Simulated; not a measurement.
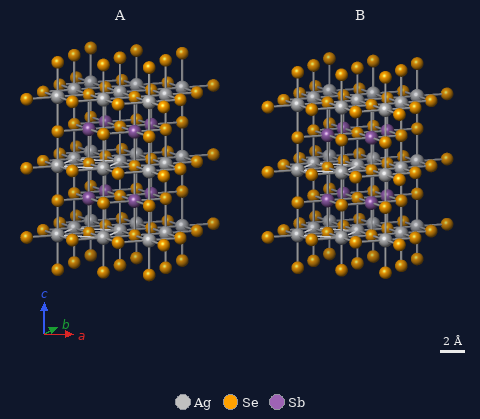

Two geometries of a crystal of AgSbSe₂ (a generated structure, set up in P4/mmm), drawn at one scale. One is the start of a relaxation, the other its converged end. The picture is a ball-and-stick view of the cell of the calculation, repeated 2 × 2 × 2 with one cell outlined, seen slightly off an axis.

These are results of an electronic-structure code, DFT, PBE, plane waves, PAW, not measurements. Settings: plane-wave cutoff 420 eV; k-point mesh 6 × 6 × 4; occupations fermi dirac; smearing width 0.02 eV; no spin polarisation; cell and atoms relaxed; force threshold 0.005 eV/Å.

**Which geometry has the lower energy?**

Structure A is the relaxed one. The atoms keep their places relative to the cell (all moves are under 0.005 Å). Cell: a = b 3.888 → 4.054 Å (+4.3 %), c 5.499 → 5.836 Å (+6.1 %). Volume +15.4 %. Among the contacts that change: Ag–Se 2.749 → 2.918 Å, Sb–Se 2.749 → 2.918 Å, Ag–Se 2.749 → 2.866 Å, Sb–Se 2.749 → 2.866 Å. The space group stays P4/mmm (No. 123). Over 5 accepted moves (7 points after the start) the energy falls by 109 meV per atom. All forces vanish by symmetry, so only the cell relaxes. The pressure goes from 12.51 to −0.02 GPa. The line search rejected the trial step at point 4 of the run, counted from 0. At 1 point the geometry stayed and the basis and grid were re-selected for the new cell (energy shift of 0.5 meV per atom at most each time).

Time and hardware: the PBE relaxation behind this (4 atoms in its input) took 18 s on 2 threads (processor not recorded). The program was a development build.
